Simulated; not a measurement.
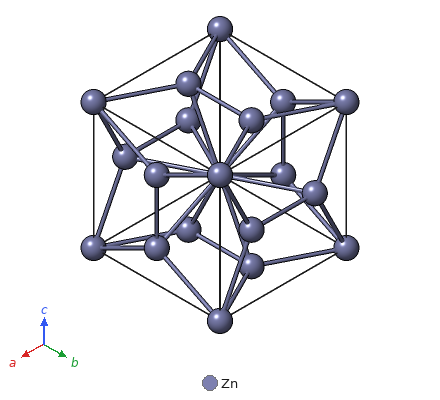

The structure, seen along [111]; the drawing may span several cells.

Given this structure, the input geometry of an electronic-structure calculation (not necessarily at equilibrium); the starting structure was generated, so it need not be a known form of this composition, written in its standard cell:

```yaml
crystal:
  lattice:
    - [4.85355, 0.00000, 0.00000]
    - [0.00000, 4.85355, 0.00000]
    - [0.00000, 0.00000, 4.85355]
  atoms:
    - { symbol: Zn, position: [0.00000, 0.00000, 0.00000] }
    - { symbol: Zn, position: [0.50000, 0.50000, 0.50000] }
    - { symbol: Zn, position: [0.25000, 0.00000, 0.50000] }
    - { symbol: Zn, position: [0.75000, 0.00000, 0.50000] }
    - { symbol: Zn, position: [0.50000, 0.25000, 0.00000] }
    - { symbol: Zn, position: [0.50000, 0.75000, 0.00000] }
    - { symbol: Zn, position: [0.00000, 0.50000, 0.25000] }
    - { symbol: Zn, position: [0.00000, 0.50000, 0.75000] }
```

Predict the [111] zone-axis pattern (120 kV, kinematic, B = 0.5 Å²).

The spots form a hexagonal net with both shortest vectors at d = 3.43 Å, 60.0° apart. They are -1 0 1 (itself too weak to see) and 0 -1 1 (itself too weak to see). The pattern has symmetry 6mm. Reflections such as 0 1 -1, 1 -1 0, 1 0 -1 are allowed by the space group alone, but for these atoms absent or too weak to see.

Strongest reflections with d > 1.05 Å, one of each family (|F|² from tabulated Gaussian fits of the electron scattering factors, times a small damping for the curvature of the Ewald sphere):

```json
{"hkl": "2 -1 -1", "d (Å)": "1.981", "I (strongest = 100)": "100"}
{"hkl": "3 -1 -2", "d (Å)": "1.297", "I (strongest = 100)": "43"}
```

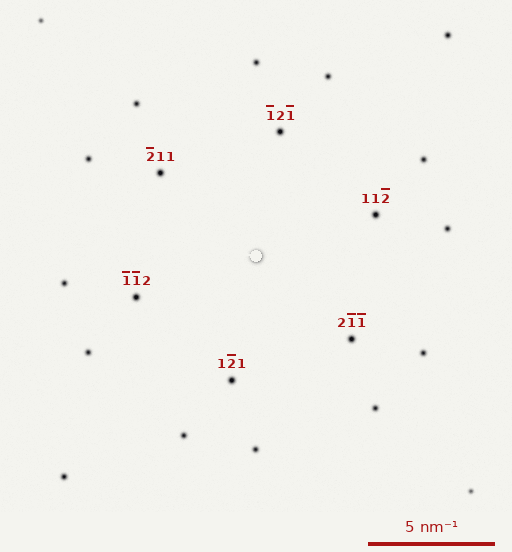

Calculated pattern, seen from the source side with [111] pointing towards the source.

Cost: the run behind this (8 atoms in its input) took 1.9 s of wall time on 4 threads of Arm Neoverse V2, with a peak memory of 0.49 GiB. Launch command: `dft run input.yaml --threads 4 --pin off --max-ram 8192MiB --backend cpu --events-out ev --progress --plain --runs-dir out`. The host was shared, so the time is rough. The program was a development build.
